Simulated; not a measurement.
System: Ir.

How it was computed, with an electronic-structure code: a formula put on the sites of a structure type, uncorrected energy per atom over the elements' standard states (H N O F Cl as gases), plane-wave PAW DFT, cell and atoms relaxed at 0 K and 0 GPa, spin start parallel or as listed, metals to 4 meV/atom. Level: PBEsol, no spin polarisation.

wave cutoff 420 eV.

The names give the starting types; a cell can relax into another structure.

Describe the result: the energy above the element's standard state of each starting structure type. The cases: graphite type; beta-tungsten (A15); simple hexagonal.

The lowest is beta-tungsten (A15), at 0.563 eV/atom; the next, simple hexagonal, is 0.064 eV/atom higher. In rising order: beta-tungsten (A15) (0.563), simple hexagonal (0.627), graphite type (1.654), in eV/atom. The volume per atom, in Å³, is 18.62 for graphite type, 14.62 for beta-tungsten (A15) and 15.36 for simple hexagonal. The final space group number is 194 for graphite type, 223 for beta-tungsten (A15) and 191 for simple hexagonal.

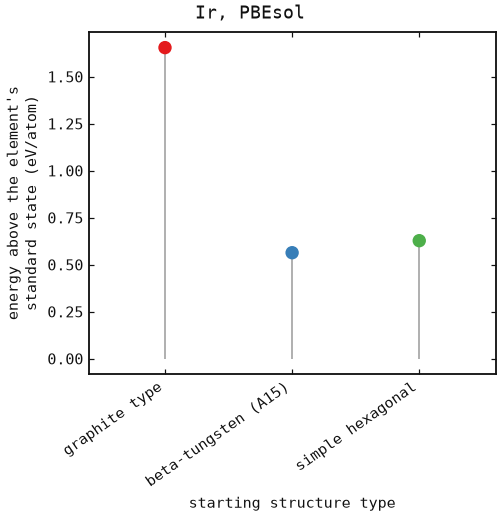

Timing: 3 timed runs behind this (PBEsol cell relaxation) needed 24 to 50 s of wall time each, on one thread (processor not recorded). The program was a development build.
